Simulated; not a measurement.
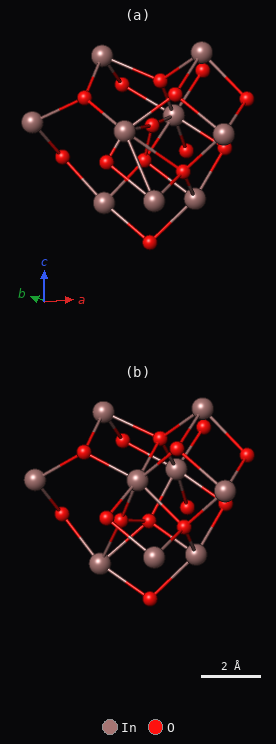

The structure of a defect cell of composition In$_{32}$O$_{49}$ before (top) and after (bottom) a relaxation, at one scale.

The picture is a ball-and-stick view of the atoms within 4.2 Å of the atom that moves most (axes of the cell of the calculation (origin shifted)), seen slightly off an axis.

Computed with DFT, PBEsol, PAW, plane waves. Settings: plane-wave cutoff 420 eV; k-point mesh 1 × 1 × 1; mesh shifted by (0.25, 0.25, 0.25); no spin polarisation; atoms relaxed in a fixed cell; force threshold 0.03 eV/Å; at most 80 steps.

Summarise the run.

Answer. After 17 geometry steps the energy has fallen by 24.621 eV per cell of the calculation. The largest force component goes from 71 to 0.0067 eV/Å. The atom that moves furthest is an O atom (1.69 Å along [−2 1 −3]). Largest moves by element: O 1.69 Å, In 0.97 Å. The cell doesn't change. Near-neighbour distances that change, for instance: O–O 1.578 → 3.099 Å, In–O 3.498 → 2.165 Å, In–O 3.194 → 2.224 Å, In–O 2.248 → 3.181 Å. New near contacts form, among them: In–O (3.19 → 2.22 Å). Among the angles between lasting bonds that change: In–O–O 149.4° → 67.7°, O–In–O 76.8° → 156.4°, In–O–O 71.6° → 122.6°.

Time and hardware: the PBEsol relaxation behind this (81 atoms in its input) needed 23 s of wall time on one NVIDIA GB300 GPU, with 8 threads of Arm Neoverse V2. The command was `dft run in.yaml --threads 8 --pin off --max-ram 118750MiB --runs-dir r --events-out ev --progress --plain --backend cuda --devices 0,`. The host was shared, so the time is rough. The program was a development build.
